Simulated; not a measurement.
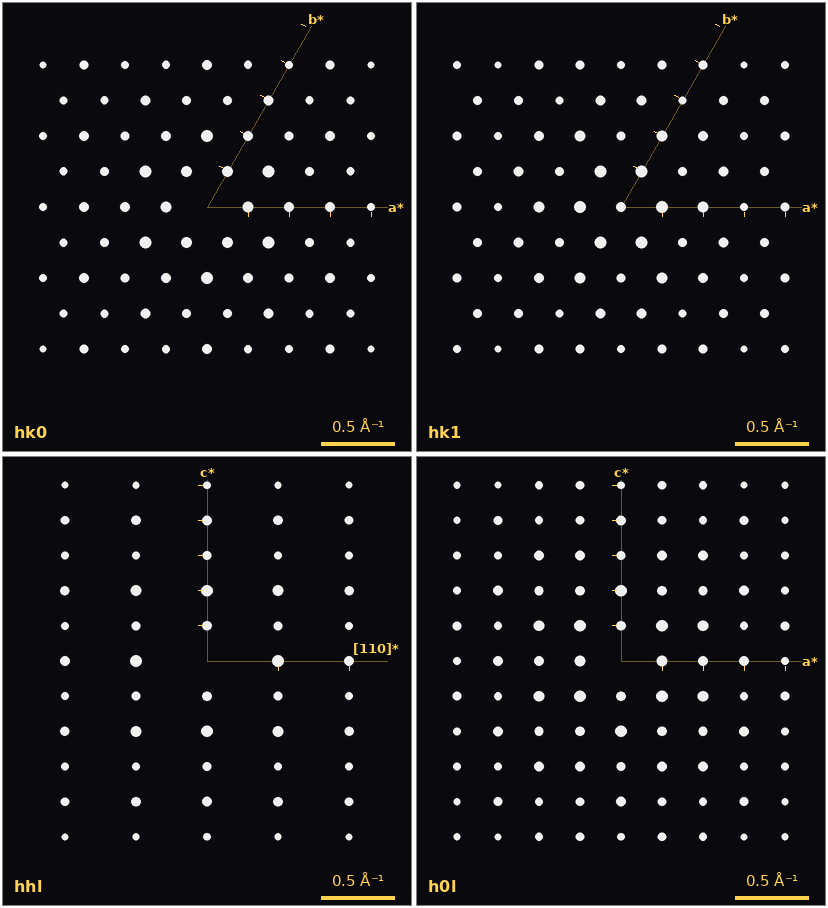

Four undistorted layers of reciprocal space, calculated for a single crystal (X-rays, kinematic |F|², B = 0.5 Å²). Tick marks count the reciprocal lattice steps of the conventional cell along each axis.

### What cell do the layers give?

a* = 0.282, b* = 0.282, c* = 0.242 Å⁻¹, γ* = 60°; the cell is hexagonal with a = 4.10 Å, c = 4.14 Å (hexagonal axes).

### Which reflection conditions do the layers show?

Reflections are present only under these conditions. hkl: no condition; hk0: no condition; h0l: no condition; hhl: no condition; 00l: no condition. The lattice is primitive (P).

### Which space groups fit?

The intensities have Laue symmetry 6/mmm (the hk0 layer shows 6mm, hk1 shows 6mm). With these conditions the candidates are P622 (No. 177), P6mm (No. 183), P-6m2 (No. 187), P-62m (No. 189), P6/mmm (No. 191). Diffraction geometry alone does not choose among them; the structure has P6/mmm. The compound is ThSi2. Structure: the end point of a relaxation at fixed volume with DFT PBE, scalar-relativistic, plane waves, PAW.

Timing: a run of the PBE fixed-volume relaxation behind this (3 atoms in its input) took 4.3 s on 2 threads (processor not recorded). Command: `dft run input.yaml --threads 2 --pin off --max-ram 2662MiB --backend cpu --events-out ev --progress --plain --runs-dir out`. The program was a development build.
